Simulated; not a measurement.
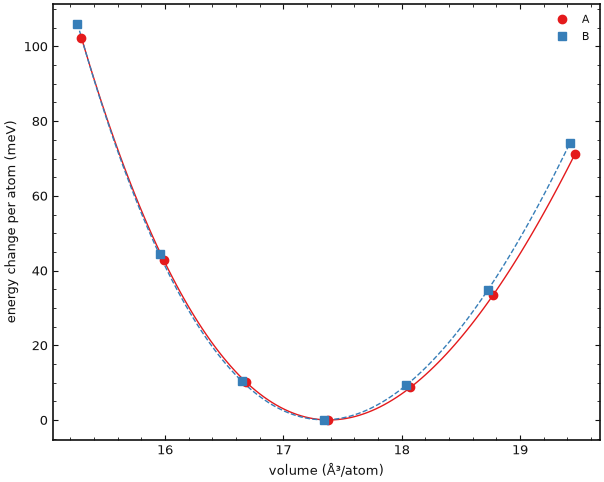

The figure compares two calculations of the energy against volume, each curve from its own zero. The first is for Ti, space group Fm-3m (No. 225).

The cell holds 1 atom.

Calculation: plane-wave DFT, scalar-relativistic PAW made under PBE with cores redone for the functional, no dispersion; the given relaxed cell is scaled uniformly, energy at zero smearing counts from the unscaled cell, pressure at the given Fermi-Dirac smearing is positive in compression. Level: PBE, spin-polarised. The state reached is without moments.

wave cutoff 420 eV; smearing width 0.05 eV; k mesh 15×15×15.

In the second, the level changes from PBE to r2SCAN, each curve being scaled from that level's own relaxed cell. The second calculation uses wave cutoff 500 eV.

Which of A and B is the second calculation, and what did the change do?

B. The equilibrium volume hardly changes (17.39 and 17.34 Å³/atom) and the bulk modulus rises from 108 to 113 GPa (+4.6 %).

For both, limits of the calculation: search for a lower magnetic state is off.

V0 and the bulk modulus come from third-order Birch–Murnaghan fits.

Wall time of the runs: PBE equation of state (7 runs), 1.8 to 2.4 s each on 2 threads of Arm Neoverse V2; r2SCAN equation of state (7 runs), 8.5 to 13 s each on 2 threads of Arm Neoverse V1. Each time covers all that its run computed. The hosts were shared, so the times are rough. The program was a development build.
